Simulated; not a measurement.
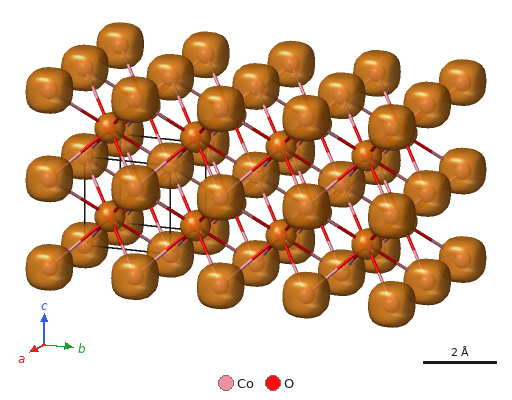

CoO. Isosurface of the spin density at +0.4 e/Å³ (orange), seen slightly off an axis. Sticks mark near contacts.

Space group P4/mmm; a generated structure, not necessarily the stable one; built by placing these elements on a known structure type; computed pressure about 14 GPa in this cell; spin-polarised.

Theory: Kohn-Sham DFT of a periodic cell, PBE, built-in PAW.

```xyz
2
Lattice="0.0000 2.5705 0.0000 0.0000 0.0000 2.5705 2.5448 0.0000 0.0000" Properties=species:S:1:pos:R:3 pbc="T T T"
Co    0.0000    0.0000    0.0000
O     1.2724    1.2853    1.2853
```

**Where is the spin, and how is it ordered?**

The largest spin moments sit on Co: +2.5 μB in one cell of 2 atoms, with smaller moments on other sites: O (up to +0.48 μB): parallel main moments (a ferromagnetic arrangement) in this solution. The cell of the calculation (2 atoms) carries 3.0 μB of net spin moment.

Cost: the PBE relaxation behind this (2 atoms in its input) needed 2.7 s (wall time) on 2 threads of Arm Neoverse V1, with a peak memory of 0.28 GiB. The host was shared, so the time is rough. The program was a development build.
